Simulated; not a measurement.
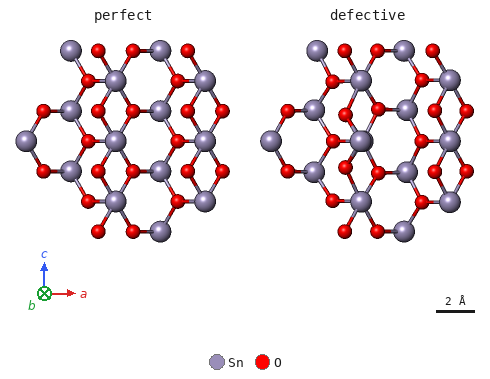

Left: perfect SnO$_{2}$. Right: the same region with one point defect, after relaxing the atoms in a supercell of 72 sites. A ball-and-stick model of the atoms within 6.0 Å of one point, in a slice 4.2 Å thick across the line of sight, seen along the b axis.

These are results of an electronic-structure code, DFT, PBEsol, PAW, plane waves, not measurements. (plane-wave cutoff 420 eV; k-point mesh 1 × 1 × 1; mesh shifted by (0.25, 0.25, 0.25); no spin polarisation) Fermi-Dirac smearing of 0.01 eV. A uniform background neutralises the charged cell. The axes drawn are those of the host's conventional cell.

Which defect is it?

An extra tin atom is put between the host's atoms (an interstitial).

The charge state of the cell is +4.

How does the lattice respond?

The Sn atom starts at a place that has, in the undisturbed host, about 1 O at 1.51 Å around it and ends with 6 O at 1.96 to 2.34 Å. Of the host's atoms, a tin atom moves furthest from its site, by 2.38 Å. The Sn atom itself moves about 1.59 Å from where it was put, the exact value depending on how a shift of the host is counted.

Limits of the set-up: the cell is charged, on a uniform background, and energies carry no finite-size correction.

Time and hardware: the PBEsol relaxation behind this (73 atoms in its input) took 14 s (wall time) on one NVIDIA GB200 GPU, with 8 threads of Arm Neoverse V2. Launch command: `dft run in.yaml --threads 8 --pin off --max-ram 118750MiB --runs-dir r --events-out ev --progress --plain --backend cuda --devices 0, --max-vram 170GiB`. The machine was shared, and the program was a development build.
